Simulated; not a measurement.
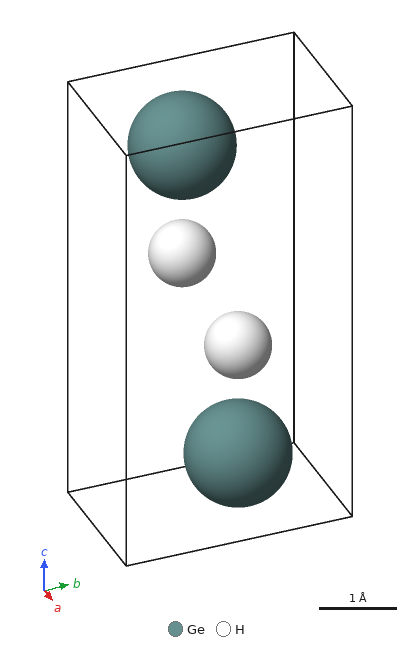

We look at a spheres-only model of the crystal slightly off an axis. The box is the simulation cell; atoms on or close to its faces, edges and corners are drawn wherever they repeat.

```xyz
4
Lattice="3.9067 0.0000 0.0000 -1.9533 3.3833 0.0000 0.0000 0.0000 5.5081" Properties=species:S:1:pos:R:3 pbc="T T T"
Ge   -0.0002    2.2556    0.4131
Ge    1.9535    1.1277    5.0950
H    -0.0002    2.2556    1.8615
H     1.9535    1.1277    3.6466
```

Electronic-structure method: DFT, PAW plane waves, r2SCAN. Parameters: a kinetic-energy cutoff of 500 eV, k-grid 8×8×5, Fermi-Dirac smearing of 0.1 eV, no spin polarisation.

### What does a Bader analysis give?

Ge +0.32 e; H -0.32 e.

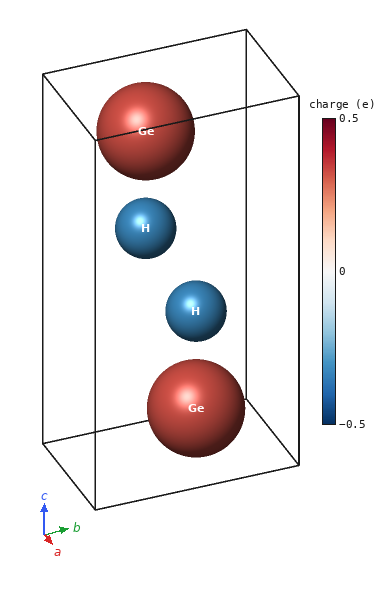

The atoms coloured by those charges.

Origin: a generated cell, made by putting these elements into a known structure type (the compound may or may not exist in this form); unrelaxed. The program was used for an electronic-structure calculation on it.

At this level of theory the cell isn't at rest (compressed, at 5 GPa and force components up to 1.9 eV/Å), so its distances can differ from those at equilibrium, the more so the softer the solid.

Timing: the run behind this (4 atoms in its input) needed 79 s (wall time) on one thread (processor not recorded). The program was a development build.
